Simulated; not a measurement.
## Molecular dynamics, with input and output: Si₁₆O (part 2 of 2)

Continued. System: Si₁₆O (defect cell, 17 atoms in the cell). Method: DFT PBE, scalar-relativistic, plane waves, PAW, PAW set soft_1, spin-polarised; cutoff 420 eV, 2×2×2 k-mesh, Fermi–Dirac smearing of 0.02 eV, collinear spins. It belongs to a series of runs on one base structure; here: dynamics from the last frame of the run before.

Geometry of the input (Å; fractional positions):
```
0.0000  5.4300  5.4300
5.4300  0.0000  5.4300
5.4300  5.4300  0.0000
Si 0.0003  0.0193  0.0284
Si 0.0905  0.0938  0.2250
Si -0.0917  -0.0429  0.6247
Si 0.1438  0.0774  0.6352
Si 0.0077  0.4644  0.0013
Si 0.0890  0.6375  0.1289
Si 0.0641  0.4730  0.4773
Si 0.1612  0.6027  0.6195
Si 0.4701  -0.0312  0.0354
Si 0.6261  0.1230  0.1044
Si 0.4957  -0.0225  0.4603
Si 0.5308  0.1886  0.5713
Si 0.4742  0.5035  -0.0044
Si 0.6324  0.6063  0.1016
Si 0.5660  0.5076  0.4467
Si 0.6694  0.6251  0.5974
O  0.3884  1.1325  0.8158
```

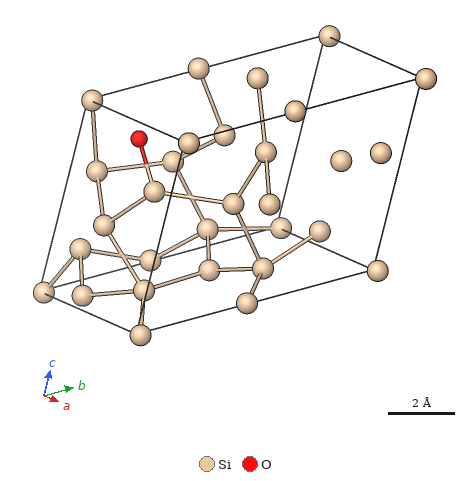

Figure 1. The geometry at step 43 of the log (ball-and-stick view of the cell of the calculation, seen slightly off an axis).

## The program's output, continued
```
md step    32: t =    32.00 fs  T =  2033.8 K  F+E_penalty+E_count = -10734.87941410 eV  E_kin = 4.469020 eV  (7 SCF iters)
md step    33: t =    33.00 fs  T =  1946.6 K  F+E_penalty+E_count = -10734.86693111 eV  E_kin = 4.277565 eV  (8 SCF iters)
md step    34: t =    34.00 fs  T =  1879.3 K  F+E_penalty+E_count = -10734.84743868 eV  E_kin = 4.129606 eV  (8 SCF iters)
md step    35: t =    35.00 fs  T =  1971.2 K  F+E_penalty+E_count = -10734.80919644 eV  E_kin = 4.331636 eV  (7 SCF iters)
md step    36: t =    36.00 fs  T =  1765.3 K  F+E_penalty+E_count = -10734.75393183 eV  E_kin = 3.879010 eV  (7 SCF iters)
md step    37: t =    37.00 fs  T =  1817.1 K  F+E_penalty+E_count = -10734.70841989 eV  E_kin = 3.992910 eV  (7 SCF iters)
md step    38: t =    38.00 fs  T =  1789.2 K  F+E_penalty+E_count = -10734.69219100 eV  E_kin = 3.931677 eV  (8 SCF iters)
md step    39: t =    39.00 fs  T =  1730.0 K  F+E_penalty+E_count = -10734.69266657 eV  E_kin = 3.801502 eV  (7 SCF iters)
md step    40: t =    40.00 fs  T =  1745.2 K  F+E_penalty+E_count = -10734.69862179 eV  E_kin = 3.834848 eV  (7 SCF iters)
md step    41: t =    41.00 fs  T =  1755.5 K  F+E_penalty+E_count = -10734.71122824 eV  E_kin = 3.857482 eV  (7 SCF iters)
md step    42: t =    42.00 fs  T =  1676.9 K  F+E_penalty+E_count = -10734.72128278 eV  E_kin = 3.684931 eV  (7 SCF iters)
md step    43: t =    43.00 fs  T =  1819.7 K  F+E_penalty+E_count = -10734.72510084 eV  E_kin = 3.998602 eV  (7 SCF iters)
md step    44: t =    44.00 fs  T =  1710.4 K  F+E_penalty+E_count = -10734.72185836 eV  E_kin = 3.758508 eV  (7 SCF iters)
md step    45: t =    45.00 fs  T =  1769.3 K  F+E_penalty+E_count = -10734.70154594 eV  E_kin = 3.887800 eV  (7 SCF iters)
md step    46: t =    46.00 fs  T =  1766.4 K  F+E_penalty+E_count = -10734.66124100 eV  E_kin = 3.881627 eV  (7 SCF iters)
preconditioner: auto → Resta (q_TF=auto, 2.118 Å⁻¹)  ε∞=5.8  [insulator: Δε(μ)=0.195 eV  Ē_g=7.816 eV  σ=0.020 eV  W_gap=0.98  n_scr=58 (ndim 8)  ℏωp=17.1 eV  f_vac=0.000  D(μ)=0.19/eV (n_scr^D=0)  ε∞_Penn≈5.8]
spin=Collinear: Rest
[...]
SCF iter   2: F=—  HF=-10734.158985 eV  |F-HF|=—  |Δ(HF+E_count)|=   1.19e-3  Δρ=6.42e-4 (↑6.42e-4 ↓6.15e-4)  dr2=3.32e-3  dr2_m=5.46e-4  M=-0.000 μB ∫|m|=0.004 μB  β_m=0.50  ethr=1.21e-5  ⟨swp⟩=1.5  Hψ=1082  notcnv=0  defer=2
SCF iter   3: F=—  HF=-10734.158681 eV  |F-HF|=—  |Δ(HF+E_count)|=   3.04e-4  Δρ=2.33e-4 (↑2.33e-4 ↓2.32e-4)  dr2=3.10e-4  dr2_m=6.42e-5  M=-0.000 μB ∫|m|=0.002 μB  β_m=0.51  ethr=4.75e-6  ⟨swp⟩=2.6  Hψ=1310  notcnv=0  defer=2
SCF iter   4: F=—  HF=-10734.158681 eV  |F-HF|=—  |Δ(HF+E_count)|=   1.06e-7  Δρ=6.39e-5 (↑6.37e-5 ↓6.39e-5)  dr2=2.80e-5  dr2_m=5.67e-6  M=-0.000 μB ∫|m|=0.001 μB  β_m=0.65  ethr=4.42e-7  ⟨swp⟩=2.0  Hψ=1321  notcnv=0  defer=2
SCF iter   5: F=—  HF=-10734.158647 eV  |F-HF|=—  |Δ(HF+E_count)|=   3.40e-5  Δρ=1.01e-5 (↑1.01e-5 ↓9.80e-6)  dr2=1.36e-6  dr2_m=3.82e-8  M=-0.000 μB ∫|m|=0.000 μB  β_m=0.79  ethr=4.00e-8  ⟨swp⟩=2.1  Hψ=1354  notcnv=0  defer=2
iter 6 did not close the SCF: its close was put off for a magnetic moment that had not settled (scf_convergence_deferred on its scf_iter line)
SCF iter   6: F=-10734.158647 eV  HF=-10734.158647 eV  |F-HF|=6.03e-8  |Δ(HF+E_count)|=   4.78e-7  Δρ=2.49e-6 (↑2.49e-6 ↓2.41e-6)  dr2=9.03e-8  dr2_m=2.11e-9  M=0.000 μB ∫|m|=0.000 μB  β_m=0.89  ethr=1.43e-10  ⟨swp⟩=3.1  Hψ=3130  notcnv=0
iter 7 did not close the SCF: its close was put off for a magnetic moment that had not settled (scf_convergence_deferred on its scf_iter line)
SCF iter   7: F=-10734.158647 eV  HF=-10734.158647 eV  |F-HF|=2.06e-9  |Δ(HF+E_count)|=   7.37e-8  Δρ=5.88e-7 (↑5.88e-7 ↓5.86e-7)  dr2=9.60e-9  dr2_m=1.02e-10  M=0.000 μB ∫|m|=0.000 μB  β_m=0.95  ethr=1.29e-10  ⟨swp⟩=2.0  Hψ=2759  notcnv=0
SCF iter   8: F=-10734.158647 eV  HF=-10734.158647 eV  |F-HF|=1.42e-10  |Δ(HF+E_count)|=   5.77e-9  Δρ=1.56e-7 (↑1.56e-7 ↓1.53e-7)  dr2=5.48e-10  dr2_m=1.56e-12  M=0.000 μB ∫|m|=0.000 μB  ethr=1.37e-11  ⟨swp⟩=1.0  Hψ=2218  notcnv=0
the starting moments were not kept: the SCF closed with an absolute magnetisation of 2.1e-6 μB, where they sum to 1 μB in size (1 site). That is at most 0.1 of that sum. Measured as dr2_m measures the in/out step, that magnetisation stands 1.0e-13 eV from none, at or under the dr2_threshold of 1.0e-7 eV: it is no larger than a step whose dr2_m would equal this threshold.
SCF 71 converged in 8 iterations: F = -10734.158647 eV  dr2 = 5.48e-10
md step    70: t =    70.00 fs  T =  1792.4 K  F+E_penalty+E_count = -10734.15864724 eV  E_kin = 3.938742 eV  (8 SCF iters)
```

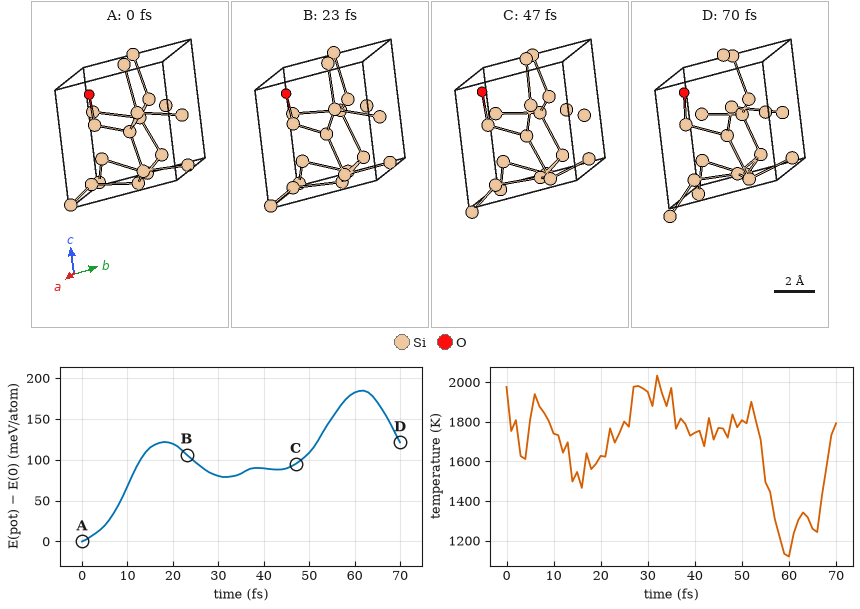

Figure 2. Frames of the molecular dynamics (ball-and-stick, reduced simulation cell, seen slightly off an axis) above the curves, on which the letters mark them. The trajectory kept here has 71 frames over 70 fs. The temperature starts at 1976 K, ranges from 1120 to 2034 K and averages 1601 K over the second half. The potential energy ends 121.3 meV/atom above its first value. With the common drift removed, the root-mean-square displacement is 0.44 Å.

```
SCF converged after 8 iterations
Magnetization: 0.0000 μB (35.0000 up, 35.0000 down)
Absolute magnetization: 0.0000 μB (∫|ρ↑−ρ↓|, with the PAW one-centre terms)
Spin contamination: 0.0000 ħ² per cell (⟨S²⟩ above its minimum at these occupations)
Per-site moments (μB) at R_I (Å): [(-9.05550905394876e-8, 0.9320381737759145), (5.447546034017353e-8, 0.9494449512102218), (5.768070170765141e-9, 0.9494449512102218), (2.6003152350336434e-9, 0.9188049370268792), (2.7476999885160075e-9, 0.9291758772547872), (1.7448771398909488e-8, 0.9404728939237073), (5.556014226484328e-9, 0.9188049370268792), (-3.059566852840885e-8, 0.9574394286548853), (1.9180500746743195e-8, 0.7449143260356756), (7.595215243824547e-9, 0.9197773607011482), (1.8985966196934543e-8, 0.9417253697042784), (3.2269786274159373e-10, 0.6731915972103781), (-1.68658135220503e-8, 0.9197773607011482), (-4.041128499460974e-8, 0.9291758772547872), (6.592615296720437e-8, 0.931341991105189), (-2.1127421601554497e-8, 0.931341991105189), (-3.0501353121308114e-8, 0.6731915972103781)]
Free energy (F): -10734.158647 eV
Harris-Foulkes:  -10734.158647 eV  (|F-HF|=1.42e-10)
Internal energy: -10734.158328 eV  (E = F + TS)
E sigma→0 (E₀):  -10734.158488 eV
Entropy (-TS):   -0.000319 eV (-0.019 meV/atom)
Fermi energy:    6.653500 eV
--- Per-component energies (eV) ---
  E_band       = 74.754301
  E_kinetic    = 817.725374
  E_local      = -929.728688  (includes V_loc(G=0)·N_el)
  E_nonlocal   = 414.047188
  E_hartree    = 345.835689
  E_xc         = -972.192301
  E_vxc        = -851.764777  (∫ρ·V_xc dr)
  E_paw        = -8345.907235  (= ΣΔE_a)
  E_vpaw       = -67.197609  (= ΣTr[D̂ρ^β])
  E_aug_tail   = 0.001380  (compensation charges beyond the density's cutoff)
  E_ewald      = -2063.939736
  E_smearing   = -0.000319  (= −TS)
  E_closure    = 0.000000  (closes the sum)
  Σ components = -10734.158647   (vs F -10734.158647, Δ=0.00e0)
--- Forces (eV/Å), atoms counted from 1 ---
  atom   1  Si     2.40549043     1.79747116    -1.80862171
  atom   2  Si    -1.32812654    -0.84801558     1.05641380
  atom   3  Si     0.38376150    -0.12532717    -0.00854536
  atom   4  Si    -1.43933587     0.64379368    -0.37302284
  atom   5  Si    -0.79887819     0.77786984    -0.54017515
  atom   6  Si    -0.09436673     0.31530233     2.04839343
  atom   7  Si     1.73120945    -1.28773345    -0.57446922
  atom   8  Si    -0.96590692     0.91852938     0.83784993
  atom   9  Si    -0.66847549    -0.60012962     0.56003053
  atom  10  Si    -2.27852144    -0.36572900    -1.22426834
  atom  11  Si    -0.85320294     0.84397482    -0.62113435
  atom  12  Si     0.03819264     0.13240221     1.38363465
  atom  13  Si    -0.59144497    -2.40338295    -0.11014866
  atom  14  Si     2.19976663     0.07328095    -0.31430566
  atom  15  Si    -0.27649815    -1.35276157    -2.13369372
  atom  16  Si     1.51085526     0.53320067     1.41810548
  atom  17  O      1.02548042     0.94724963     0.40396227
  max |Σ_I F_I| component: 5.09e-6 eV/Å
--- MD trajectory: 70 steps, t = 0.0 → 70.0 fs ---
  final state: T = 1792.4 K   F+E_penalty+E_count = -10734.15864724 eV   E_kin = 3.938742 eV
```

## Trajectory as extended XYZ (Å, eV, eV/Å), 6 of the 71 frames kept, from step=0 to step=70
```
17
Lattice="0.0000 5.4300 5.4300 5.4300 0.0000 5.4300 5.4300 5.4300 0.0000" Properties=species:S:1:pos:R:3:forces:R:3 step=0 time_fs=0.0 energy=-10736.22128 temperature=1976.5
Si    0.2587    0.1558    0.1063   -1.4027  -0.8618  -0.8407
Si    1.7311    1.7131    1.0003    0.2957   0.3746  -0.0477
Si    3.1591    2.8942   -0.7306   -0.6997  -0.4472   1.0959
Si    3.8697    4.2303    1.2014    2.0046  -1.0872  -1.0261
Si    2.5290    0.0493    2.5639    0.3695   0.2851   0.3959
Si    4.1614    1.1831    3.9447   -0.8396  -0.1754   1.0416
Si    5.1600    2.9395    2.9164    0.4783   0.0216  -1.7141
Si    6.6366    4.2389    4.1480    0.4353   0.2569   0.3227
Si    0.0231    2.7448    2.3831    0.9989  -0.6031   0.6422
Si    1.2346    3.9666    4.0674   -0.7712  -0.9496   0.5433
Si    2.3770    5.1910    2.5694    0.2358   0.4159   0.7250
Si    4.1263    5.9844    3.9066   -2.2957   1.1733   1.2342
Si    2.7101    2.5512    5.3089   -0.8525  -0.6910   0.0254
Si    3.8437    3.9853    6.7259   -0.9435  -0.8218   0.9183
Si    5.1818    5.4987    5.8296    1.8348  -0.2319  -1.0516
Si    6.6379    6.8784    7.0288   -0.2310   1.7418  -0.8043
O    10.5796    6.5392    8.2587    1.3830   1.5998  -1.4600
17
Lattice="0.0000 5.4300 5.4300 5.4300 0.0000 5.4300 5.4300 5.4300 0.0000" Properties=species:S:1:pos:R:3:forces:R:3 step=14 time_fs=14.0 energy=-10734.36247 temperature=1498.8
Si    0.2594    0.1517    0.1346   -2.2584  -1.5788  -0.8477
Si    1.6435    1.6551    1.0606    1.5300   1.3965  -0.3891
Si    3.1631    2.8449   -0.8267   -1.3743   0.0150   1.1916
Si    3.7702    4.1301    1.1269    2.1390  -0.5465  -0.3730
Si    2.5898    0.1216    2.5841   -0.7265   0.1499   1.1136
Si    4.1172    1.1976    4.0500    1.8778  -0.3781  -1.3738
Si    5.3466    2.8882    2.6930   -1.8207  -0.2964  -0.2728
Si    6.5797    4.2236    4.0416    0.9964   0.7727   0.6899
Si    0.2028    2.8037    2.5659   -0.9379   2.3164  -3.2256
Si    1.1357    3.8741    4.1423    2.0105   1.5056   1.9417
Si    2.2417    5.2092    2.4487    1.9527  -1.8724   2.8316
Si    4.1652    6.0450    3.9848   -3.0672   1.7195  -3.3128
Si    2.8106    2.4426    5.2659   -2.3017   1.9942   1.9882
Si    3.7829    4.0546    6.8468    1.0771  -1.9415  -0.2245
Si    5.0646    5.6246    5.8090    2.3285  -1.8176   1.4062
Si    6.6721    6.8464    6.9330   -0.2574   2.3706  -1.9449
O    10.5934    6.7806    8.3080   -1.1678  -3.8090   0.8014
17
Lattice="0.0000 5.4300 5.4300 5.4300 0.0000 5.4300 5.4300 5.4300 0.0000" Properties=species:S:1:pos:R:3:forces:R:3 step=28 time_fs=28.0 energy=-10734.78369 temperature=1981.2
Si    0.1850    0.1431    0.0953   -1.4288  -1.3126   0.2191
Si    1.6427    1.6429    1.0166    0.8969   1.2235   0.0622
Si    3.0959    2.7619   -0.8038   -2.0438  -0.1106   0.1323
Si    3.7381    3.9796    0.9706    1.7975   1.1453   1.7859
Si    2.6395    0.1739    2.6135   -1.4774  -0.0693   0.7348
Si    4.1473    1.1225    4.0659    1.5865   0.9957  -1.8098
Si    5.4181    2.9057    2.4884   -2.2327   0.4918   1.2559
Si    6.5967    4.2309    4.0136    0.3443   0.5221   0.2417
Si    0.2799    3.0038    2.5216   -0.8841  -1.7269  -1.7639
Si    1.1828    3.9527    4.2255    2.0089   0.4367   1.2568
Si    2.2449    5.1909    2.4779    1.3888   0.4542   0.1477
Si    4.1187    6.1839    3.8509   -3.1229  -0.6971   0.8125
Si    2.8849    2.4569    5.3079   -1.1995   2.3015   0.7275
Si    3.7963    3.9826    7.0297    0.8005  -0.9759  -1.0047
Si    4.9594    5.6381    5.8854    1.2657  -0.9660  -1.2155
Si    6.6890    7.0393    6.6768    0.4551  -2.0560   0.0479
O    10.5620    6.8772    8.3107    1.8450   0.3436  -1.6303
17
Lattice="0.0000 5.4300 5.4300 5.4300 0.0000 5.4300 5.4300 5.4300 0.0000" Properties=species:S:1:pos:R:3:forces:R:3 step=42 time_fs=42.0 energy=-10734.72128 temperature=1676.9
Si    0.0501    0.0456    0.1447   -0.9889   0.6056   0.5558
Si    1.6425    1.6109    0.9932   -0.1006   0.7783  -0.7245
Si    3.0024    2.7540   -0.8073   -1.8472   0.3316   0.3676
Si    3.7841    3.9042    0.9428    1.1385   1.4370   2.1242
Si    2.5494    0.2183    2.6046    0.6666  -0.1487   0.6761
Si    4.1877    1.2283    4.0316    0.7282   0.5339  -1.7705
Si    5.3153    2.9161    2.5039    0.2193  -0.3116   0.7462
Si    6.7144    4.3021    3.9896   -1.6120  -0.1335   0.2090
Si    0.3339    3.0599    2.4003    1.7448  -1.1134   1.5816
Si    1.3537    4.1310    4.4002    0.7292  -1.6798  -2.1462
Si    2.3699    5.1773    2.5503    0.2480   0.9343  -1.1296
Si    3.9841    6.3296    3.7876    0.6651  -0.4574  -0.0532
Si    3.0246    2.6704    5.3244   -0.9331   1.0400   0.6181
Si    3.8419    3.8836    7.2072   -0.8936   1.5972  -1.4159
Si    4.9398    5.7119    5.9523    0.5822  -0.9138  -2.0118
Si    6.7163    7.1315    6.4821   -0.2196  -1.5213   1.6327
O    10.5206    6.9479    8.1188   -0.1270  -0.9783   0.7405
17
Lattice="0.0000 5.4300 5.4300 5.4300 0.0000 5.4300 5.4300 5.4300 0.0000" Properties=species:S:1:pos:R:3:forces:R:3 step=56 time_fs=56.0 energy=-10733.51854 temperature=1446.5
Si   -0.1178   -0.0703    0.2974    2.1728   2.7588  -2.2049
Si    1.6404    1.6078    0.9011   -0.8184  -0.4195   0.6876
Si    2.9087    2.7585   -0.7224   -0.4187   0.0046  -0.0015
Si    3.8681    3.8901    1.0330   -0.6507  -0.5583   2.0383
Si    2.5385    0.2186    2.6578    0.2995   1.1349  -0.1950
Si    4.2157    1.3368    3.9150   -0.3517  -0.4185   1.4367
Si    5.3059    2.8805    2.6420    1.2569   0.0158  -0.8870
Si    6.7304    4.2917    4.0093   -1.9043   0.1544   0.4143
Si    0.4696    3.0639    2.4648   -0.2228  -1.2329   0.7348
Si    1.6055    4.2346    4.4946   -3.3450   0.6904  -2.2672
Si    2.5098    5.1640    2.5606   -1.3016   0.6540  -1.6923
Si    3.9398    6.3559    3.7603    2.1656   0.7836  -0.0951
Si    3.1171    3.0235    5.3493    0.7858  -3.5061   0.3517
Si    3.7826    3.9161    7.2788    1.7996   1.0624   0.1958
Si    4.9756    5.6800    5.9404   -0.3555  -1.4862  -2.0898
Si    6.6512    7.0774    6.4278    1.4240   0.2519   1.6488
O    10.5129    6.8828    7.9700   -0.5354   0.1108   1.9249
17
Lattice="0.0000 5.4300 5.4300 5.4300 0.0000 5.4300 5.4300 5.4300 0.0000" Properties=species:S:1:pos:R:3:forces:R:3 step=70 time_fs=70.0 energy=-10734.15865 temperature=1792.4
Si   -0.2224   -0.0366    0.2788    2.4055   1.7975  -1.8086
Si    1.6617    1.5893    0.8854   -1.3281  -0.8480   1.0564
Si    2.8902    2.7733   -0.6594    0.3838  -0.1253  -0.0085
Si    4.0010    3.7366    1.2297   -1.4393   0.6438  -0.3730
Si    2.5347    0.2234    2.7331   -0.7989   0.7779  -0.5402
Si    4.1830    1.2805    3.9129   -0.0944   0.3153   2.0484
Si    5.3550    2.8675    2.7702    1.7312  -1.2877  -0.5745
Si    6.6533    4.2657    4.0918   -0.9659   0.9185   0.8378
Si    0.5541    2.9875    2.5385   -0.6685  -0.6001   0.5600
Si    1.6676    4.3959    4.4565   -2.2785  -0.3657  -1.2243
Si    2.4873    5.1653    2.3909   -0.8532   0.8440  -0.6211
Si    3.9292    6.3582    3.6986    0.0382   0.1324   1.3836
Si    3.2148    3.0905    5.3912   -0.5914  -2.4034  -0.1101
Si    3.8363    3.9918    7.3763    2.1998   0.0733  -0.3143
Si    4.9896    5.5868    5.8766   -0.2765  -1.3528  -2.1337
Si    6.6507    6.9924    6.4788    1.5109   0.5332   1.4181
O    10.5572    6.8360    8.1286    1.0255   0.9472   0.4040
```

## Key numbers

- outcome: finished
- mean temperature over the second half: 1601 K
- trajectory: 70 steps, 70 fs
- ensemble: nvt_langevin
- temperature in the input: 2100.0 K
- time step: 1 fs
- electrons treated: 70
- potential energy (free energy of the electrons) (last step): −10734.1586 eV
- Fermi energy (last step): 6.654 eV
- net moment of the cell (last step): 0.00 μB
- integrated absolute moment (last step): 0.00 μB
- largest force (length of the vector) (last step): 3.505 eV/Å
- hardware: 1 thread of Intel Xeon @ 2.50GHz (Skylake/Cascade Lake), 64 GiB of memory available, shared host
- wall time: 18 min
- peak memory: 0.71 GiB

## Remarks

The program warns: starting moments were lost or changed. The k-point mesh may be coarse for a cell of this size, so the results may not be converged. So short a trajectory is not equilibrated. The logged temperature at the start can lie below the typed one, since it is counted over all degrees of freedom.
